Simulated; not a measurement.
Input of the run:

```
crystal:
  lattice:
    - [0.0, 5.309153, 5.309153]
    - [5.309153, 0.0, 5.309153]
    - [5.309153, 5.309153, 0.0]
  atoms:
    - { symbol: Hf, position: [0.0, 0.0, 0.0] }
    - { symbol: Cs, position: [0.25, 0.25, 0.25] }
    - { symbol: Cs, position: [0.75, 0.75, 0.75] }
    - { symbol: Cl, position: [0.765, 0.235, 0.235] }
    - { symbol: Cl, position: [0.235, 0.765, 0.235] }
    - { symbol: Cl, position: [0.235, 0.765, 0.765] }
    - { symbol: Cl, position: [0.765, 0.235, 0.765] }
    - { symbol: Cl, position: [0.235, 0.235, 0.765] }
    - { symbol: Cl, position: [0.765, 0.765, 0.235] }
  symmetry: { tolerance: 0.0003 }
kpoints:
  mp_grid: { grid: [4, 4, 4], shift: [0, 0, 0] }
  band_path:
    path:
      - [0.0, 0.0, 0.0]
      - [0.5, 0.0, 0.5]
      - [0.625, 0.25, 0.625]
      - [0.375, 0.375, 0.75]
      - [0.0, 0.0, 0.0]
      - [0.5, 0.5, 0.5]
      - [0.5, 0.25, 0.75]
      - [0.5, 0.0, 0.5]
    npoints: 8
magnetization:
  spin_polarized: false
scf:
  occupations: { method: cold, width: 0.0474 }
  lower_state_search: "off"
  max_iter: 200
hamiltonian:
  pseudopotentials: { kind: paw }
  xc: pbe
basis:
  ecutwfc: 420
  fft_grid_basis: typed
output:
  forces: true
  stress: true
  eigenvalues: true
  bader: true
  populations: true
  elf: true
  write_potential: true
  volumetric_format: npy
  dos:
    e_range: [-12, 8]
    de: 0.05
    projected: { site_lists: { Cl: [Cl], Cs: [Cs], Hf: [Hf] } }
checkpoint:
  read: saved_state
```

What Bader charges does it give?

The Bader charges are Hf +2.40 e, Cs +0.88 e and Cl −0.69 e. Summed over the cell, Hf gives up most (2.4 e) and Cl takes most (4.2 e).

The structure was built from a prototype or by substitution, so it need not be a known phase. The atoms aren't at rest in this cell (largest force 0.3 eV/Å), so the relaxed material can differ. Spin-orbit coupling is left out, which matters for Hf.

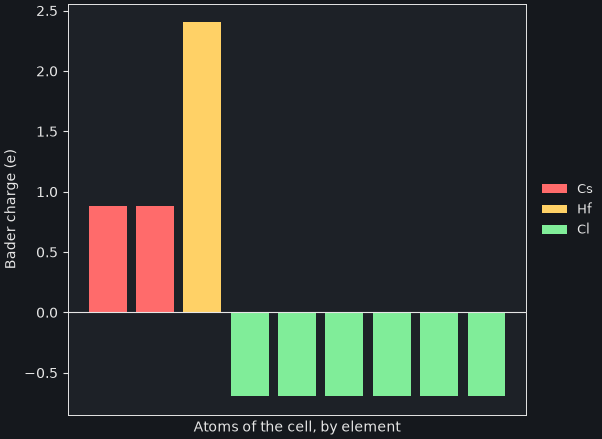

Bader charges of the atoms (positive: electrons lost).

The picture comes from a calculation with the program.

Cost: the run behind this (9 atoms in its input) took 88 s of wall time on one thread (processor not recorded). The program was a development build.
